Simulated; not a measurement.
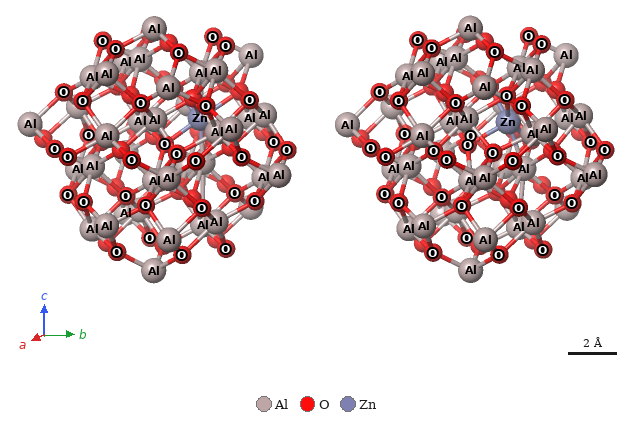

Two geometries of a defect cell of composition Al48O72Zn, drawn at one scale. One is the start of a relaxation, the other its converged end. A ball-and-stick model of the atoms within 5.8 Å of the atom that moves most (axes of the cell of the calculation (origin shifted)), seen slightly off an axis.

Method: DFT, PBEsol, PAW, plane waves. (plane-wave cutoff 420 eV; k-point mesh 1 × 1 × 1; mesh shifted by (0.25, 0.25, 0.25); no spin polarisation; atoms relaxed in a fixed cell; force threshold 0.03 eV/Å; at most 80 steps)

Which geometry has the lower energy?

The right one is the relaxed one. The atom that moves furthest is an O atom (0.57 Å along −b). Largest moves by element: O 0.57 Å, Zn 0.39 Å, Al 0.34 Å. The lattice vectors keep their values. Among the contacts that change: Al–O 1.892 → 2.689 Å, O–Zn 1.984 → 2.435 Å, O–Zn 2.034 → 2.474 Å, O–Zn 2.068 → 2.472 Å. Near contacts open, among them: Al–O (1.89 → 2.69 Å). Bond angles that change, for instance: Al–O–Al 131.1° → 156.4°, Al–O–Zn 137.2° → 115.6°, Al–Zn–O 59.9° → 80.9°. Over 11 geometry steps the energy falls by 6.900 eV per cell of the calculation. The largest force component goes from 10 to 0.018 eV/Å. The run took 14 s on 1 × NVIDIA GB200 with 8 threads of Arm Neoverse-V2, peak memory 1.9 GiB.
